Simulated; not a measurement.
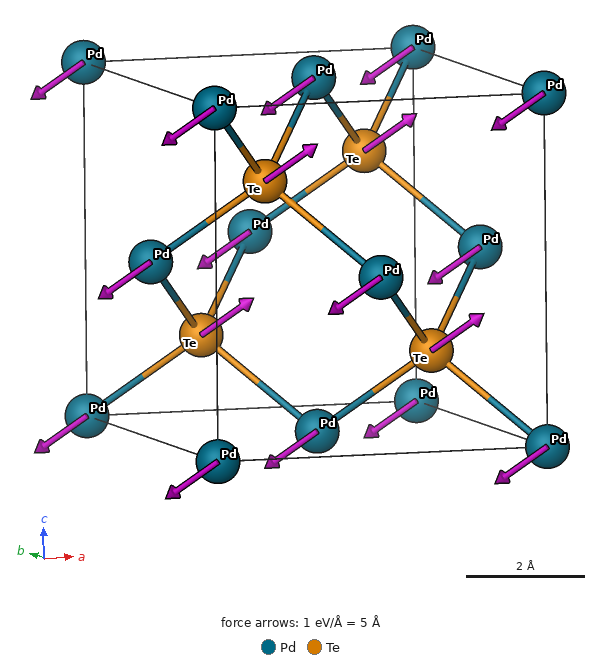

A changed version of solid TePd (a generated structure, set up in F-43m), with the computed forces as purple arrows. Besides, the cell is strained by −1.5 % along [1 −1 1] and +0.7 % across it (volume 0.0 %). A ball-and-stick model of the conventional cell (4 times the calculation's cell), seen slightly off an axis. Lengths and directions refer to the drawn axes.

Method: DFT, PBE, PAW with the program's default frozen-core files, scalar-relativistic. Set-up: plane-wave cutoff 420 eV; k-point mesh 11 × 11 × 11; occupations fermi dirac; smearing width 0.08 eV; no spin polarisation.

Where do the forces point?

Answer. The atoms keep their fractional coordinates. No relaxation follows. Energy change: +2.3 meV per atom. The pressure goes from 0.0 to 0.0 GPa. The principal stresses (compression positive) are 1.3 GPa along [1 −1 1] and −0.6 GPa across it. The largest forces, 0.24 eV/Å, act on Pd and Te; on the Pd atom it points along [−1 1 −1]. Near-neighbour distances before and after: Pd–Te 2.620 → 2.581 to 2.633 Å. The space group (tolerance 0.01 Å) goes from F-43m (No. 216) to R3m (No. 160).

Cost: of two timed runs behind this (inputs of 2 atoms), the shorter needed 11 s of wall time and the longer 50 s, on one thread of Intel Xeon Platinum 8488C (Sapphire Rapids). The hosts were shared, so the times are rough. The program was a development build.
